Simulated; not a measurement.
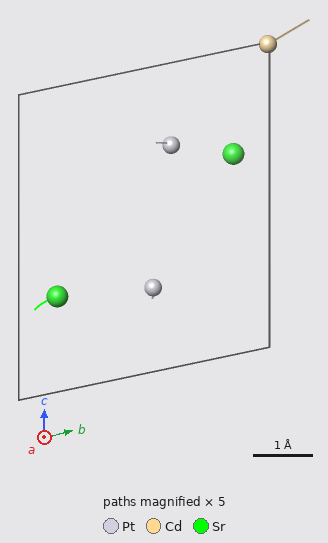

Molecular dynamics of a 5-atom cell of Sr2CdPt2, 20 fs long. Lines trace each atom's path, in the colour of its element; spheres stand at the starting positions. The excursions are magnified 5 times. Seen along the a axis in the simulation cell.

Level of theory: DFT, PAW plane waves, PBE. Run with plane-wave cutoff 420 eV; k-point mesh 3 × 4 × 3; Gaussian smearing 0.1 eV; constant energy (NVE); velocities drawn for 900 K; time step 1 fs.

**What do the traces tell about the motion?**

In the second half of the run the atoms are, in the root-mean-square, this far from where they began (common drift taken out): Cd 0.12 Å, Sr 0.05 Å, Pt 0.05 Å. The run lasts only 20 fs, too short to tell vibration from diffusion. The mean temperature in the second half is 1679 K (standard deviation 171 K). The starting point lies high in potential energy, and that energy turns into motion. The potential energy still changes at the end, so equilibrium isn't shown. The potential energy in the second half lies on average 80.6 meV per atom below the first frame. The total energy stays between −0.035 and 0 meV per atom of its start. A straight-line fit has a slope that amounts to −0.036 meV per atom over 20 fs (under 0.1 % of the mean kinetic energy), and the ripple about it is under 0.1 % of the kinetic energy's fluctuation. With a drift under 2 % and a ripple under 7 %, the integration is accurate.

The run took 54 s on 2 threads of Arm Neoverse V2 (shared host), peak memory 0.54 GiB.
